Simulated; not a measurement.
TlI

Input

```
crystal:
  lattice:
    - [0.0, 3.9433029832, 3.9433029832]
    - [4.1503263898, 0.0, 3.9433029832]
    - [4.1503263898, 3.9433029832, 0.0]
  atoms:
    - { symbol: Tl, position: [0.0, 0.0, 0.0] }
    - { symbol: I, position: [0.25, 0.25, 0.25] }
kpoints:
  mp_grid: { grid: [6, 6, 6] }
  band_path:
    path:
      - [0.0, 0.0, 0.0]
      - [-0.5, -0.5, 0.0]
      - [-0.375, -0.375, 0.25]
      - [-0.375, 0.0, 0.375]
      - [0.0, 0.0, 0.5]
      - [-0.5, -0.25, 0.25]
    npoints: 1
hamiltonian:
  xc: pbe
scf:
  occupations: { method: fermi_dirac, width: 0.02 }
  n_extra_bands: 4
output:
  forces: true
  stress: true
  eigenvalues: true
  write_density: true
  write_potential: true
  elf: true
  volumetric_format: npy
```

Launched as:

```sh
dft run input.yaml --threads 4 --pin off --max-ram 3686MiB --backend cpu --events-out ev --progress --plain --runs-dir out
```

Below, planes, directions and counts refer to the conventional cell (a = 5.58 Å, b = 5.58 Å, c = 8.30 Å, α = 90.00°, β = 90.00°, γ = 90.00°).

Space group I-4m2; started from the zincblende prototype, which need not be the ambient phase; changed on purpose from its base cell (uniaxial x strain +5.2%).

Level of theory: DFT, PBE, plane waves, PAW.

Core electrons are frozen (PAW), and the valence fields are smoothed inside the atomic spheres.

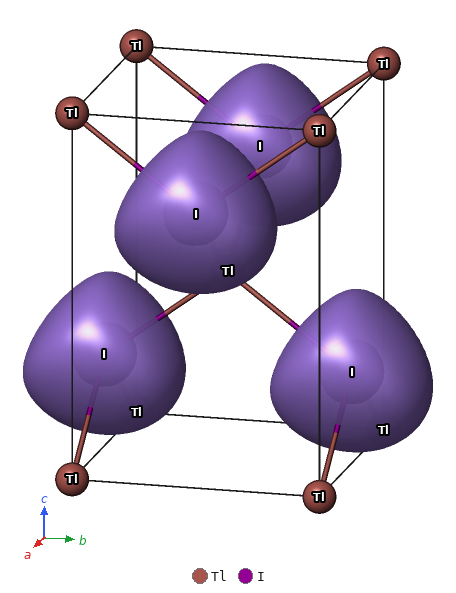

Figure 1. Isosurface of the electron localisation function at 0.55 (purple), seen slightly off an axis. Only the valence region is drawn (cores and ρ < 0.01 e/Å³ removed). Sticks mark near contacts.

Q: Describe the localisation domains.

A: The ELF exceeds this value in two regions wrapped around I (the valence shell of each), counted in one cell of 4 atoms. Any copies at cell faces, edges or corners count once. Along the contacts the grid gives the following. Tl–I (3.48 Å): the ELF peaks at about 0.75 in the valence shell of I, 1.3 Å from its nucleus, and drops to about 0.15 between the two atoms.

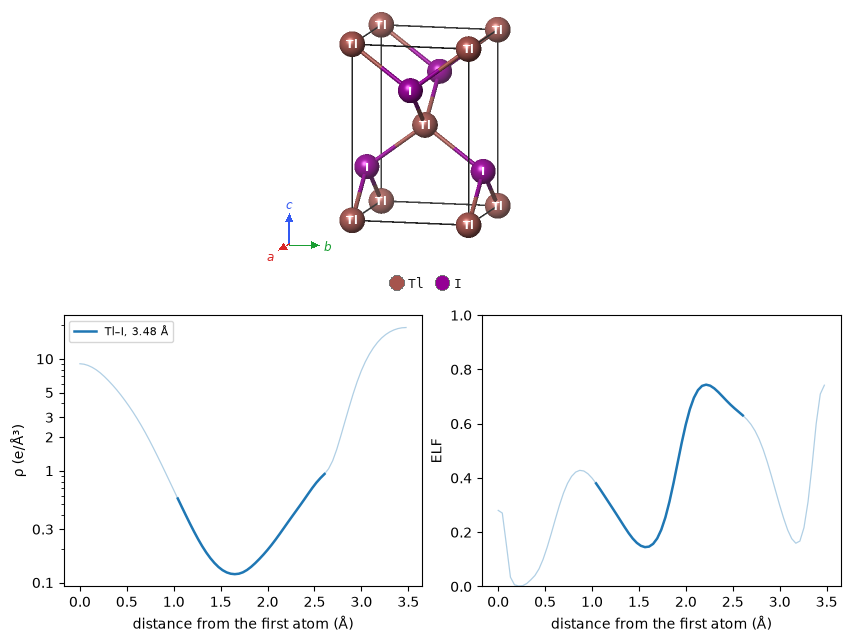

Figure 2. Valence pseudo-density and electron localisation function along straight lines between neighbouring atoms. Thin, pale parts lie inside the atomic spheres. The structure is drawn too.

Q: What can be read from the curves?

A: Tl–I (3.48 Å): ρ is about 0.12 e/Å³ halfway; the ELF peaks at about 0.75 in the valence shell of I, 1.3 Å from its nucleus, and drops to about 0.15 between the two atoms.

Q: Does the calculation give a band gap?

A: It is gapped, with a Kohn–Sham gap of 2.7 eV on the k-point mesh (the band edges may lie off the mesh, which would make the gap smaller).

The PBE single point behind this (2 atoms in its input) needed 3.2 s of wall time on 4 threads (processor not recorded). The program was a development build.
